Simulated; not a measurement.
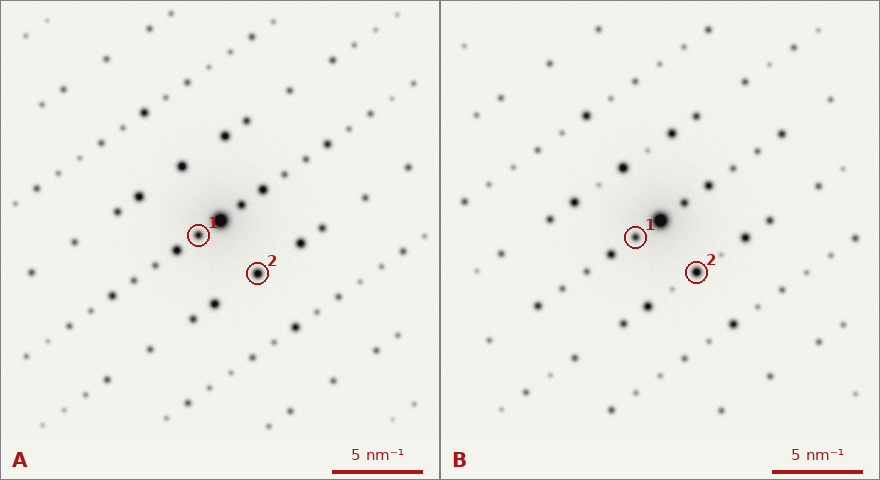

Kinematic electron diffraction patterns (200 kV, B = 0.5 Å², same scale) along [110] of the run's own cell, for the start and the end of one relaxation of LaOF with DFT PBEsol, scalar-relativistic, plane waves, PAW. k mesh 8×8×4. The start is a known structure type, and the relaxation ends in the nearest stationary point of its symmetry, not necessarily the ground state. Spot 1 is 0 0 -1 and spot 2 is -1 1 0 in both.

Start structure:

```
CELL_PARAMETERS angstrom
3.84005 0.00000 0.00000
0.00000 3.84005 0.00000
0.00000 0.00000 6.77008
ATOMIC_POSITIONS crystal
La 0.50000 0.00000 0.20580
La 0.00000 0.50000 0.79420
O 0.00000 0.00000 0.00000
O 0.50000 0.50000 0.00000
F 0.50000 0.00000 0.64970
F 0.00000 0.50000 0.35030
```

> Which pattern belongs to the start structure, and which to the relaxed one?

A is the start: its cell gives d(1) = 6.770 Å, d(2) = 2.715 Å and an angle of 90.0°. B is the relaxed structure, with d(1) = 5.972 Å (-11.8 %), d(2) = 2.795 Å (+2.9 %) and 90.0°.

> Name reflections whose intensity changes strongly on relaxation.

0 0 6 fades out of sight.

> What did the relaxation do to the structure and the energy?

The volume changed by -6.5 % to 15.55 Å³ an atom; with the mean shift removed, the atoms moved by up to 0.22 Å relative to the cell; the space group stayed P4/nmm (No. 129); the free energy fell by 110 meV an atom. Relaxed cell: a = 3.952 Å, b = 3.952 Å, c = 5.972 Å, α = 90.00°, β = 90.00°, γ = 90.00°.

Run time: the PBEsol cell relaxation behind this (6 atoms in its input) took 38 s on 4 threads of Intel Xeon Platinum 8259CL (Skylake/Cascade Lake), with a peak memory of 0.57 GiB. Launch command: `dft run input.yaml --threads 4 --pin off --max-ram 8192MiB --backend cpu --events-out ev --progress --plain --runs-dir out`. The host was shared with other jobs. The program was a development build.
